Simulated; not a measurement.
## Density-of-states calculation of LaF3 (part 2 of 2)

LaF3 (disordered cell, 24 atoms in the cell); DFT PBE, scalar-relativistic, plane waves, PAW, no spin polarisation; cutoff 420 eV, 2×2×2 k-mesh, Gaussian smearing of 0.05 eV. It belongs to a series of runs on one base structure; here: the glass on a finer mesh.

Geometry of the input (Å; fractional positions):
```
7.4746  0.0000  0.0000
0.0000  7.4746  0.0000
0.0000  0.0000  7.4746
F  0.2351  0.6425  0.5992
F  0.0427  0.1926  0.5524
F  0.1929  0.9688  0.9393
F  0.5223  0.8610  0.0927
F  0.4677  -0.0679  0.7382
F  0.6047  0.5847  0.8695
F  0.7618  0.2681  0.0806
F  -0.0091  0.5218  0.9028
F  0.4702  0.1596  0.3544
F  0.6805  0.2189  0.7359
F  0.8532  0.9109  0.2509
F  0.1760  0.2489  0.1280
F  0.8645  0.9202  0.7648
F  0.2959  0.3325  0.7925
F  0.6174  0.6937  0.4178
F  0.1564  0.6510  0.1839
F  0.9166  0.4639  0.3603
F  0.4597  0.4625  0.1559
La 0.7732  0.6249  0.1385
La 0.9881  0.2003  0.8608
La 0.2226  0.4150  0.3932
La 0.3079  0.6738  0.9011
La 0.6849  -0.0227  0.5108
La 0.4755  0.1589  0.9965
```

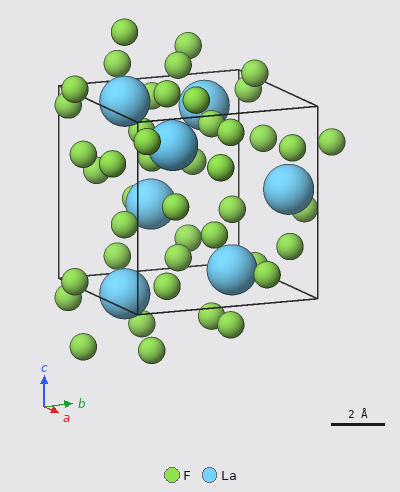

The structure (spheres-only view of the cell of the calculation, seen slightly off an axis; bonded neighbours outside the cell are drawn too).

### Output, continued
```
  k-point 2: bands = ["-26.0405", "-25.7954", "-25.7537", "-25.6817", "-25.6449", "-25.6177", "-17.6632", "-17.4889", "-17.3815", "-17.2856", ... 54 levels left out ..., "1.5486", "1.5766", "1.6409", "1.6832", "1.7238", "1.7509", "1.7643", "1.8685", "1.8979", "1.9819", "2.0256", "2.0639", "2.0885", "2.1178", "2.1605", "2.2075", "2.2236", "2.2393", "2.2626", "2.2799", "2.3455", "2.3689", "2.4655", "2.4722", "2.5247", "2.5738", "2.6383", "2.6689", "2.6866",
      "2.7603", "2.7795", "2.8618", "8.7662", "8.7690", "8.8188", "8.8232", "8.8281", "8.8799", "8.9426", "9.0137", "9.0401", "9.0684", "9.0800", "9.0844", "9.0918", "9.1089", "9.1148", "9.1319", "9.1368", "9.1458", "9.1562", "9.1714", "9.1844", "9.1944", "9.1994", "9.2177", "9.2322", "9.2444", "9.2548", "9.2597", "9.2714", "9.2776", "9.2890", "9.2965", "9.3033", "9.3096", "9.3197", "9.3443", "9.3476",
      "9.3573", "9.3736", "9.3930", "9.4097", "9.4482", "10.5116", "10.5797", "10.7095", "10.7975", "10.8977", "10.9515", "11.0108", "11.1102", "11.2556", "11.3532", "11.4423", "11.5752", "11.5990", "11.7400", "11.8805", "11.9716", "12.0416", "12.1239", "12.1872", "12.2648", "12.4175", "12.5295", "12.6998", "12.8162", "12.8960", "13.0220", "13.1346", "13.4098", "13.5457", "13.7515", "13.8044", "13.9624", "14.6599", "15.1473", "15.2335",
      "15.3175", "15.5635", "15.7234", "15.9597", "16.2522", "17.0904", "17.3941", "17.4463", "17.8051", "17.9212", "18.1911", "18.3574", "18.5074", "18.6586", "19.1222", "19.2358", "19.7421", "19.8441", "20.1829", "20.2399", "20.4912", "20.6421", "20.8215", "20.9402", "21.1804", "21.3321", "21.5080", "21.6566", "21.8369", "22.1536", "22.2201", "22.4035", "22.5633", "22.6626", "22.7728", "22.9186", "23.1396", "23.2393", "23.4129", "23.5995",
      "23.6830", "23.8306", "24.0825", "24.1273", "24.2104", "24.5254", "24.6478", "24.7125", "24.7570", "24.8471", "24.9371", "25.1094", "25.3903", "25.4448", "25.7481", "25.8757", "25.9349", "26.2217", "26.3623", "26.3891", "26.6280", "26.7249", "26.8361", "26.9213", "27.0419", "27.1128", "27.2631", "27.3692", "27.5980", "27.6396", "27.7440", "28.0057", "28.0539", "28.1694", "28.5060", "28.6047", "28.7548", "28.8935", "29.0716", "29.1609",
      "29.3926", "29.4382", "29.7301", "29.8646", "30.0506", "30.1083", "30.1988", "30.2180", "30.4241", "30.6566", "30.8729"]
  k-point 7: bands = ["-26.0323", "-25.7860", "-25.7578", "-25.6752", "-25.6557", "-25.6292", "-17.6248", "-17.4427", "-17.4138", "-17.3217", ... 54 levels left out ..., "1.5089", "1.5824", "1.6360", "1.7018", "1.7176", "1.7429", "1.7745", "1.8451", "1.8491", "1.9356", "1.9541", "1.9755", "2.0337", "2.0713", "2.1452", "2.1565", "2.1968", "2.2487", "2.2570", "2.3382", "2.4006", "2.4165", "2.4787", "2.4918", "2.5622", "2.5692", "2.5982", "2.6644", "2.7120",
      "2.7336", "2.7811", "2.8803", "8.7658", "8.7784", "8.8159", "8.8260", "8.8310", "8.8763", "8.9540", "9.0128", "9.0368", "9.0619", "9.0761", "9.0802", "9.0918", "9.0941", "9.1172", "9.1328", "9.1358", "9.1474", "9.1685", "9.1787", "9.1859", "9.2095", "9.2112", "9.2206", "9.2265", "9.2322", "9.2448", "9.2515", "9.2745", "9.2793", "9.2833", "9.2994", "9.3126", "9.3155", "9.3279", "9.3402", "9.3502",
      "9.3714", "9.3751", "9.3930", "9.4038", "9.4247", "10.4817", "10.6728", "10.8093", "10.8548", "10.9559", "10.9672", "11.0504", "11.1097", "11.2321", "11.3084", "11.5103", "11.5911", "11.6579", "11.7308", "11.9377", "12.0003", "12.1480", "12.1896", "12.2386", "12.4119", "12.5810", "12.6132", "12.6713", "12.7990", "12.9583", "13.1575", "13.2626", "13.3089", "13.4847", "13.6358", "13.7650", "13.9264", "14.0729", "14.2526", "14.3450",
      "14.6709", "14.8395", "15.1204", "16.8544", "17.2082", "17.5308", "17.7667", "17.9592", "18.1882", "18.2769", "18.6255", "18.7940", "18.9430", "19.0965", "19.2481", "19.4463", "19.5788", "19.7073", "19.9312", "20.0448", "20.1543", "20.4271", "20.7597", "20.8116", "20.9438", "21.1585", "21.3057", "21.5655", "21.8042", "22.0099", "22.1416", "22.2602", "22.5231", "22.5339", "22.7512", "22.9227", "22.9813", "23.1740", "23.3203", "23.5156",
      "23.6739", "23.7495", "23.8977", "23.9455", "24.1324", "24.3704", "24.5122", "24.5411", "24.7738", "24.9678", "25.0049", "25.2869", "25.4120", "25.5183", "25.5733", "25.9624", "26.0405", "26.0887", "26.3138", "26.4551", "26.5603", "26.6105", "26.8036", "27.0107", "27.1365", "27.3059", "27.3911", "27.6483", "27.8571", "27.9105", "28.1065", "28.2663", "28.3301", "28.4069", "28.4946", "28.6655", "28.8602", "29.0053", "29.1738", "29.3237",
      "29.3929", "29.4576", "29.5945", "29.6575", "29.9005", "30.0821", "30.1545", "30.2707", "30.3758", "30.7326", "30.7658"]
--- Löwdin populations: 24 sites ---
  site symbol       q [e]
     0      F      7.3914
     1      F      7.4309
     2      F      7.3853
     3      F      7.4134
     4      F      7.4199
     5      F      7.4128
     6      F      7.4020
     7      F      7.4332
     8      F      7.4646
     9      F      7.4179
    10      F      7.4254
    11      F      7.3922
    12      F      7.4332
    13      F      7.4294
    14      F      7.4143
    15      F      7.4267
    16      F      7.3913
    17      F      7.4301
    18     La      9.6748
    19     La      9.7345
    20     La      9.6486
    21     La      9.7042
    22     La      9.6314
    23     La      9.6977
  spilling = 0.002057 (of n_electrons = 192.000000)
--- Bader charges: 24 sites ---
  site symbol  charge [e]  shift [e]
     0      F     -0.7564     0.0001
     1      F     -0.7755     0.0001
     2      F     -0.7691     0.0001
     3      F     -0.7827     0.0000
     4      F     -0.7786     0.0000
     5      F     -0.7570     0.0001
     6      F     -0.7764     0.0001
     7      F     -0.7873     0.0000
     8      F     -0.7968     0.0000
     9      F     -0.7789     0.0000
    10      F     -0.7687     0.0001
    11      F     -0.7743     0.0000
    12      F     -0.7747     0.0001
    13      F     -0.7932     0.0000
    14      F     -0.7584     0.0000
    15      F     -0.7726     0.0001
    16      F     -0.7496     0.0001
    17      F     -0.7938     0.0000
    18     La      2.3318     0.0001
    19     La      2.3097     0.0002
    20     La      2.3350     0.0002
    21     La      2.3269     0.0002
    22     La      2.3193     0.0002
    23     La      2.3214     0.0001
  estimated error of the sums over rays = 2.2e-4 e
```

### File bader_charges.tsv
```
# site	symbol	x_ang	y_ang	z_ang	partial_charge_e	electrons	volume_ang3	relative_density_drop	shared_charge_e	partial_wave_shift_e
# quadrature_error_electrons = 2.2e-4
0	F	1.7575	4.8026	4.4789	-0.75640	9.75640	17.55	-	-0.75640	0.00008
1	F	0.3190	1.4398	4.1292	-0.77554	9.77554	17.44	-	-0.77554	0.00006
2	F	1.4415	7.2413	7.0206	-0.76910	9.76910	14.59	-	-0.76910	0.00007
3	F	3.9043	6.4357	0.6932	-0.78266	9.78266	14.57	-	-0.78266	0.00004
4	F	3.4961	-0.5074	5.5179	-0.77864	9.77864	15.06	-	-0.77864	0.00004
5	F	4.5200	4.3703	6.4990	-0.75702	9.75702	15.80	-	-0.75702	0.00008
6	F	5.6942	2.0037	0.6024	-0.77635	9.77635	14.67	-	-0.77635	0.00007
7	F	-0.0682	3.9003	6.7478	-0.78732	9.78732	15.46	-	-0.78732	0.00002
8	F	3.5149	1.1933	2.6491	-0.79682	9.79682	17.60	-	-0.79682	0.00003
9	F	5.0861	1.6363	5.5006	-0.77894	9.77894	15.16	-	-0.77894	0.00001
10	F	6.3775	6.8083	1.8756	-0.76870	9.76870	17.83	-	-0.76870	0.00009
11	F	1.3155	1.8603	0.9567	-0.77426	9.77426	14.13	-	-0.77426	0.00005
12	F	6.4616	6.8784	5.7168	-0.77471	9.77471	17.68	-	-0.77471	0.00008
13	F	2.2114	2.4854	5.9236	-0.79317	9.79317	14.72	-	-0.79317	0.00003
14	F	4.6149	5.1848	3.1227	-0.75841	9.75841	17.37	-	-0.75841	0.00003
15	F	1.1687	4.8662	1.3745	-0.77263	9.77263	15.42	-	-0.77263	0.00006
16	F	6.8511	3.4673	2.6929	-0.74962	9.74962	16.60	-	-0.74962	0.00009
17	F	3.4360	3.4567	1.1653	-0.79377	9.79377	13.06	-	-0.79377	0.00000
18	La	5.7795	4.6712	1.0354	2.33185	54.66815	18.56	-	2.33185	0.00013
19	La	7.3857	1.4973	6.4338	2.30970	54.69030	18.05	-	2.30970	0.00017
20	La	1.6636	3.1017	2.9393	2.33500	54.66500	19.57	-	2.33500	0.00016
21	La	2.3015	5.0361	6.7351	2.32686	54.67314	17.93	-	2.32686	0.00016
22	La	5.1196	-0.1697	3.8182	2.31928	54.68072	20.41	-	2.31928	0.00020
23	La	3.5540	1.1881	7.4488	2.32138	54.67862	17.85	-	2.32138	0.00011
```

### File populations.tsv
```
# site	symbol	l	j	q
# orbitals = lowdin
# n_electrons = 192.000000
# spilling = 0.002057
# projection_atom_La: [Kr 4d10] 4f0 5s2 5p6 5d1 6s2
0	F	0_2S	-	1.859502
0	F	1_2P	-	5.531867
1	F	0_2S	-	1.869972
1	F	1_2P	-	5.560883
2	F	0_2S	-	1.849796
2	F	1_2P	-	5.535534
3	F	0_2S	-	1.860102
3	F	1_2P	-	5.553275
4	F	0_2S	-	1.861500
4	F	1_2P	-	5.558361
5	F	0_2S	-	1.869891
5	F	1_2P	-	5.542859
6	F	0_2S	-	1.857880
6	F	1_2P	-	5.544093
7	F	0_2S	-	1.865880
7	F	1_2P	-	5.567327
8	F	0_2S	-	1.875795
8	F	1_2P	-	5.588825
9	F	0_2S	-	1.862073
9	F	1_2P	-	5.555790
10	F	0_2S	-	1.871424
10	F	1_2P	-	5.553985
11	F	0_2S	-	1.851231
11	F	1_2P	-	5.541006
12	F	0_2S	-	1.872900
12	F	1_2P	-	5.560322
13	F	0_2S	-	1.864555
13	F	1_2P	-	5.564851
14	F	0_2S	-	1.870258
14	F	1_2P	-	5.544042
15	F	0_2S	-	1.867927
15	F	1_2P	-	5.558792
16	F	0_2S	-	1.862145
16	F	1_2P	-	5.529198
17	F	0_2S	-	1.862743
17	F	1_2P	-	5.567335
18	La	0_5S	-	1.958818
18	La	0_6S	-	0.269505
18	La	1_5P	-	5.969777
18	La	2_5D	-	1.228160
18	La	3_4F	-	0.248502
19	La	0_5S	-	1.951692
19	La	0_6S	-	0.269569
19	La	1_5P	-	5.966463
19	La	2_5D	-	1.285906
19	La	3_4F	-	0.260827
20	La	0_5S	-	1.965011
20	La	0_6S	-	0.252397
20	La	1_5P	-	5.966754
20	La	2_5D	-	1.211250
20	La	3_4F	-	0.253180
21	La	0_5S	-	1.956259
21	La	0_6S	-	0.271965
21	La	1_5P	-	5.966971
21	La	2_5D	-	1.261246
21	La	3_4F	-	0.247712
22	La	0_5S	-	1.963786
22	La	0_6S	-	0.237673
22	La	1_5P	-	5.968864
22	La	2_5D	-	1.197881
22	La	3_4F	-	0.263173
23	La	0_5S	-	1.947720
23	La	0_6S	-	0.278928
23	La	1_5P	-	5.965445
23	La	2_5D	-	1.260596
23	La	3_4F	-	0.245059
```

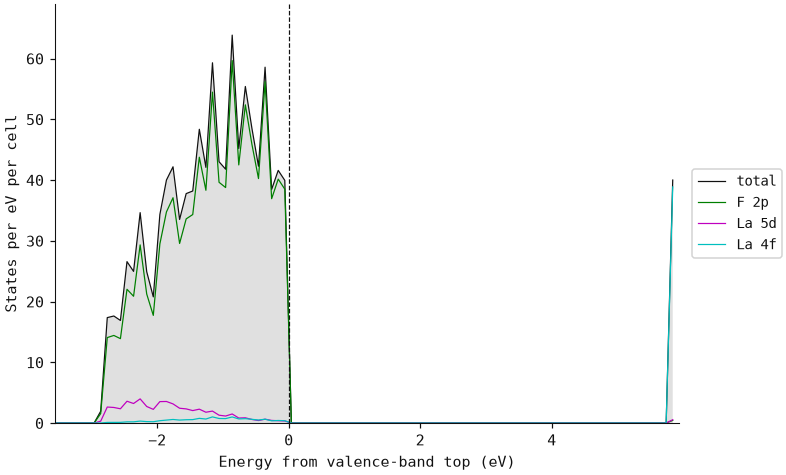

Density of states (projected on Löwdin-orthogonalised atomic shells), with energies from the valence-band top. There is a gap of 5.88 eV on the k-point mesh.

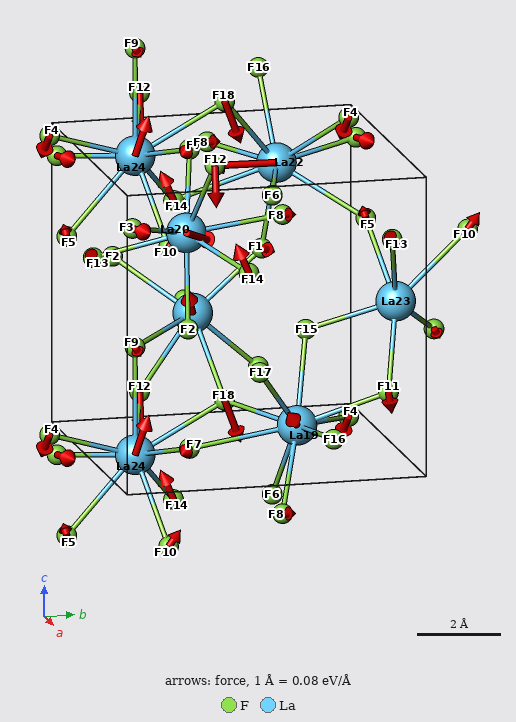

Forces on the atoms as red arrows (ball-and-stick view of the cell of the calculation, seen slightly off an axis; bonded neighbours outside the cell are drawn too; atoms are numbered from 1 in the order of the input). The largest act on La22 (0.14 eV/Å); La20 (0.12 eV/Å); F18 (0.10 eV/Å); La24 (0.09 eV/Å), among others. The geometry is not a stationary point of this energy.

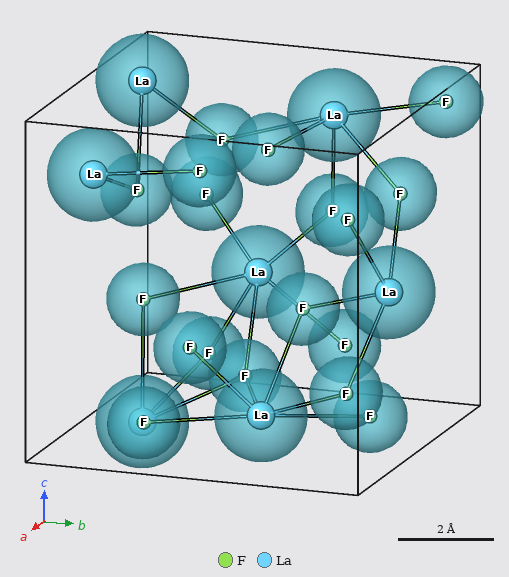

Isosurface of the valence electron density at 0.8 e/Å³ (cyan), seen slightly off an axis. Sticks mark near contacts. The outline is the calculation cell. At this value the density breaks into separate islands; it holds about 70 % of the electrons treated as valence (semicore included). It is pinched off along the La–F (2.29 Å), La–F (2.33 Å), La–F (2.37 Å) and La–F (2.42 Å) contacts. On the grid the lowest density along these lines, outside the cores, is 0.49 e/Å³ (La–F, 2.29 Å), 0.44 e/Å³ (La–F, 2.33 Å), 0.4 e/Å³ (La–F, 2.37 Å) and 0.35 e/Å³ (La–F, 2.42 Å). Core electrons are frozen (PAW), so the fields are smoothed inside the atomic spheres.

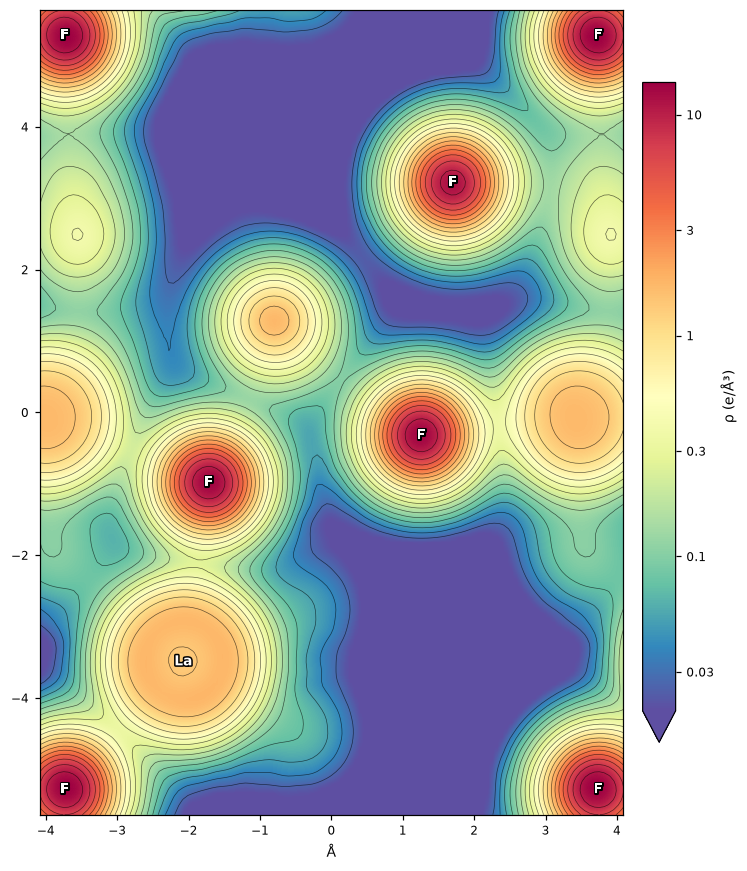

Valence pseudo-density on the (101) plane of the calculation cell. Atoms in the plane: F and La. La–F (2.45 Å): the density is about 0.39 e/Å³ at the midpoint, with its minimum of 0.33 e/Å³ about 1.3 Å from La. La–F (2.53 Å): ρ at the midpoint is about 0.32 e/Å³, with its minimum of 0.27 e/Å³ about 1.4 Å from La. The density dies away to nearly zero in the voids.

### Summary

- outcome: converged
- electrons treated: 192
- free energy: −52098.1772 eV
- Fermi energy: 5.821 eV
- gap on the k-point mesh: 5.88 eV
- pressure: −0.08 GPa
- largest force (length of the vector): 0.135 eV/Å
- hardware: 8 threads of Arm Neoverse V1, 24 GiB of memory available, shared host
- wall time: 29 s (CPU time 3.7 min)
- peak memory: 3.1 GiB
